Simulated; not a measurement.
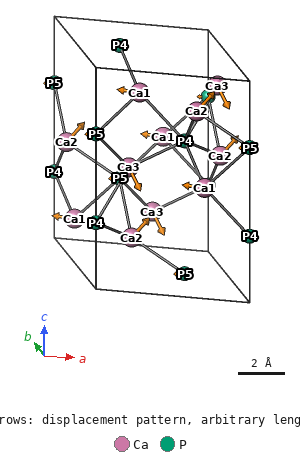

Normal modes of crystalline Ca$_{3}$P$_{2}$ (a generated structure), at the zone centre. The optical levels lie at 107, 153 (×2), 158, 170 (×2), 227 (×2), 235, 246, 248 (×2) cm⁻¹. One mode is drawn. The orange arrows are the displacements of the atoms (eigenvector over the root of the mass), of arbitrary overall length and sign. A ball-and-stick model of the conventional cell (3 times the calculation's cell), seen slightly off an axis. Lengths and directions refer to the drawn axes.

Level of theory: DFT PBE, scalar-relativistic, plane waves, PAW. Settings: plane-wave cutoff 420 eV; k-point mesh 6 × 6 × 6; occupations fixed; no spin polarisation.

Frequencies are those without the non-analytic (LO–TO) term.

Q: Which of these frequencies is the drawn mode's?

A: The level at 153 cm⁻¹. This is the E mode (doubly degenerate; one member of the set is drawn), optical level 2 of 8, counted from below, infrared- and Raman-active by symmetry. The kinetic energy is shared as Ca 96 %, P 4 %. Its infrared intensity is 0.3 (D/Å)²/amu for the set.

Time and hardware: the PBE phonon run behind this took 5.6 min of wall time on one thread of Arm Neoverse V2, with a peak memory of 1.9 GiB. The command was `dft run input.yaml --threads 1 --pin off --max-ram 2560MiB --backend cpu --events-out ev --progress --plain --runs-dir out`. The host was shared, so the time is rough. The program was a development build.
